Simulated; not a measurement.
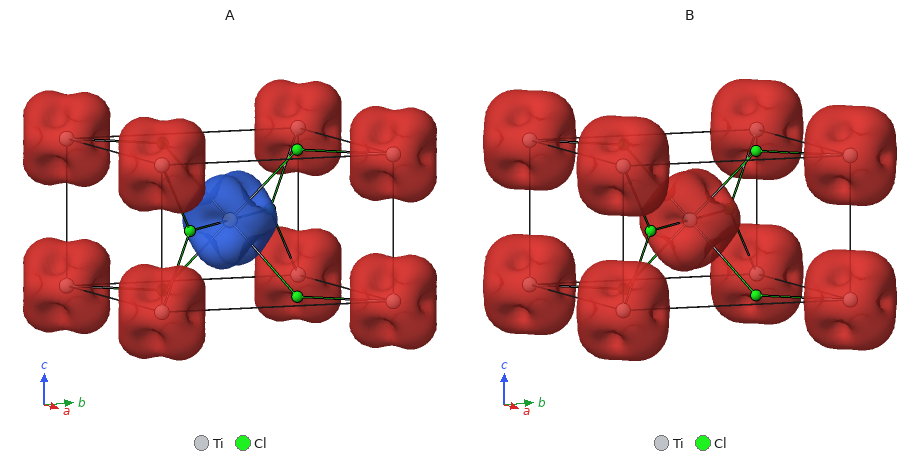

Figure 1: TiCl2. Spin density of two self-consistent states of the same cell, at +0.06 (red) and −0.06 e/Å³ (blue).

Space group P4₂/mnm; started from the rutile prototype, which need not be the ambient phase; spin-polarised.

All numbers below come from an electronic-structure code, DFT PBEsol, scalar-relativistic, plane waves, PAW.

In a PAW calculation such maps are meaningful between the atoms, not at the nuclei.

```yaml
crystal:
  lattice:
    - [5.94074, 0.00000, 0.00000]
    - [0.00000, 5.94074, 0.00000]
    - [0.00000, 0.00000, 3.51557]
  atoms:
    - { symbol: Ti, position: [0.00000, 0.00000, 0.00000] }
    - { symbol: Ti, position: [0.50000, 0.50000, 0.50000] }
    - { symbol: Cl, position: [0.29395, 0.29395, 0.00000] }
    - { symbol: Cl, position: [0.70605, 0.70605, 0.00000] }
    - { symbol: Cl, position: [0.79395, 0.20605, 0.50000] }
    - { symbol: Cl, position: [0.20605, 0.79395, 0.50000] }
```

Which magnetic state is the more stable, and how do they differ?

Answer. State A: antiferromagnetic in this solution, which needn't be the ground state, with nearest magnetic neighbours parallel and the sign changing further off; Ti: +1.1 μB and −1.1 μB in one cell of 6 atoms. State B: parallel moments (a ferromagnetic arrangement) in this solution; Ti: +1.4 μB (×2) in one cell of 6 atoms. State B lies lower by 24 meV per atom.

Time and hardware: of two timed runs behind this (PBEsol single point; inputs of 6 atoms), the shorter took 44 s of wall time and the longer 85 s, on one thread of Arm Neoverse V2. Launch command: `dft run input.yaml --threads 1 --pin off --max-ram 2560MiB --backend cpu --events-out ev --progress --plain --runs-dir out`. The hosts were shared, and the program was a development build.
